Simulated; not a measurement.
System: CsCl-type ZnO, space group Pm-3m (No. 221), 2 atoms in the cell; at the first point, cubic a = 2.688 Å, relaxed at zero pressure beforehand. The cell is squeezed uniformly and kept in this structure, whether or not it stays the stable one. PBE, all-electron LAPW, no spin polarisation, no spin-orbit coupling, 15×15×15 k mesh, Fermi-Dirac smearing of 0.05 eV.

### How will the gap change from 0 GPa to 370 GPa?

There is no gap on the mesh up to 27 GPa; one has opened at 59 GPa (0.60 eV) and it reaches 4.49 eV at 370 GPa.

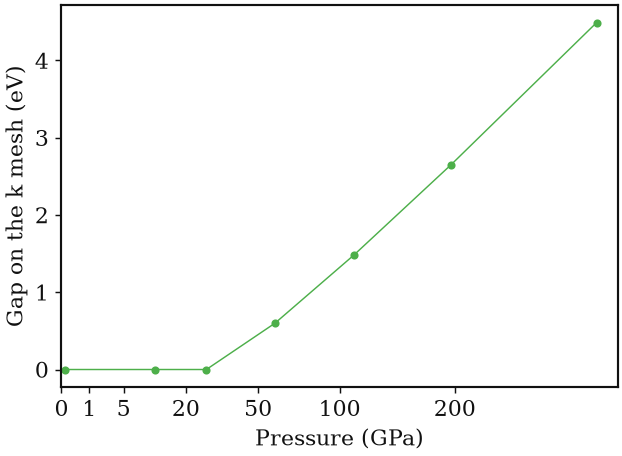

Smallest gap on the k mesh (the pressure axis goes as the square root).

| pressure | gap (eV) | V/V0 |
| --- | --- | --- |
| 0 GPa | none | 1.00 |
| 11 GPa | none | 0.94 |
| 27 GPa | none | 0.88 |
| 59 GPa | 0.60 | 0.80 |
| 110 GPa | 1.48 | 0.72 |
| 196 GPa | 2.65 | 0.64 |
| 370 GPa | 4.49 | 0.55 |

The usual form of ZnO is wurtzite. LDA, GGA and most meta-GGA functionals understate gaps. A mesh with an odd division misses points of the zone boundary, where band edges can lie.

Run times: 7 timed runs behind this (inputs of 2 atoms) took 13 to 19 s of wall time each (median 14 s), on one thread of Intel Xeon Platinum 8488C (Sapphire Rapids). The hosts were shared, so the times are rough. The program was a development build.
